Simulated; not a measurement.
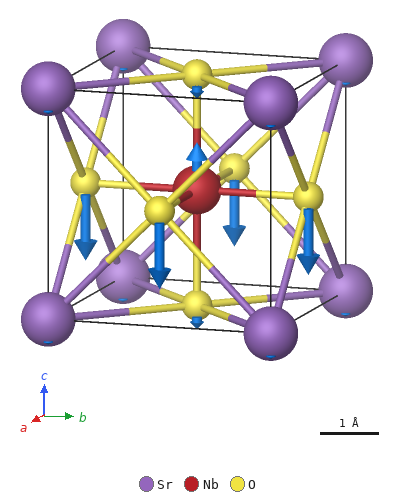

One vibrational mode of solid SrNbO3 (a generated structure) at the zone centre. The blue arrows are the displacements of the atoms (eigenvector over the root of the mass), of arbitrary overall length and sign. Style: ball-and-stick. Shown: the cell of the calculation, slightly off an axis.

Method: DFT PBE, scalar-relativistic, plane waves, PAW. Set-up: plane-wave cutoff 420 eV; k-point mesh 10 × 10 × 10; occupations fermi dirac; smearing width 0.15 eV; no spin polarisation.

The frequencies depend somewhat on the k-mesh and the smearing.

**Give the symmetry, activity and frequency of this mode.**

This is the T₁u mode (triply degenerate; one member of the set is drawn) at 10.4 THz, optical level 3 of 4, counted from below, infrared-active by symmetry. All motion is along c; the kinetic energy is shared as O 65 %, Nb 34 %, Sr 1 %. The crystal is a metal, so free carriers screen the infrared response.

Limits of the set-up: an odd number of electrons was run without spin polarisation, which fails if the electron would localise.

Time and hardware: the PBE phonon run behind this needed 15 min of wall time on one thread of Intel Xeon at 2.7 GHz, with a peak memory of 1.2 GiB. Command: `dft run input.yaml --threads 1 --pin off --max-ram 2560MiB --backend cpu --events-out ev --progress --plain --runs-dir out`. The host was shared, and the program was a development build.
